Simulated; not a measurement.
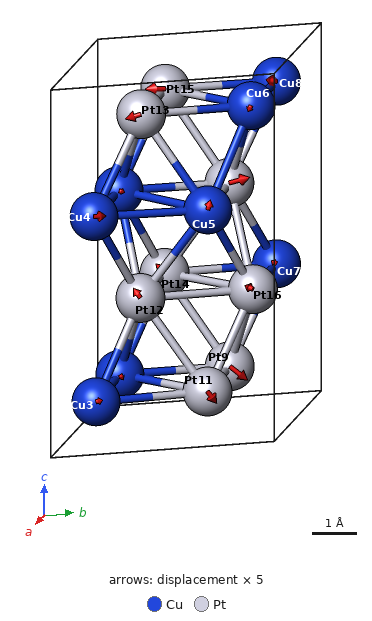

A relaxation of a crystal of CuPt (a generated structure, set up in P1) (coarse preliminary run). The starting structure is drawn; red arrows show the displacements (the part carried along by the change of the cell is left out), magnified 5 times.

A ball-and-stick model of the cell of the calculation, seen slightly off an axis.

Case: elements placed on the hcp lattice with unlike neighbours.

Theory: DFT PBE, scalar-relativistic, plane waves, PAW. Set-up: plane-wave cutoff 420 eV; k-point mesh 3 × 3 × 2; occupations gaussian; smearing width 0.1 eV; mesh shifted by (0, 0, 0.5); no spin polarisation; cell and atoms relaxed; force threshold 0.04 eV/Å; at most 50 steps.

Question: Atoms of which element are displaced furthest, and by how much?

Answer: Platinum: up to 0.11 Å, against 0.07 Å for copper.

Question: What did the optimiser do to the structure, and how much energy did it gain?

Answer: The energy falls by 26.4 meV per atom in 4 accepted moves (5 points after the start). The largest force component goes from 1 to 0.0077 eV/Å. Pressure: 4.02 GPa at the start and 0.00 GPa at the end. The SCF was repeated once at an unchanged geometry on a basis and grid sized afresh for the cell, which shifted the energy by 0.1 meV per atom at most. The largest moves relative to the cell, 0.11 Å, are those of Pt atoms. Largest moves by element: Pt 0.11 Å, Cu 0.07 Å. The volume changes by +1.3 %, with a 5.421 → 5.464 Å (+0.8 %), b 5.421 → 5.354 Å (−1.2 %), c 8.674 → 8.878 Å (+2.4 %), α 90.0° → 89.7°, β 90.0° → 90.1°, γ 120.0° → 120.6°. Among the contacts that change: Pt–Pt 2.626 → 2.809 Å, Pt–Pt 2.653 → 2.804 Å, Pt–Pt 2.662 → 2.773 Å, Pt–Pt 2.623 → 2.732 Å. The space group stays P1 (No. 1). The run took 2 min on 4 threads of Intel(R) Xeon(R) Processor @ 2.50GHz (Skylake/Cascade Lake), on a shared host, peak memory 1.2 GiB.

Limits of the set-up: the k-point mesh is coarse for a cell with partly filled bands.
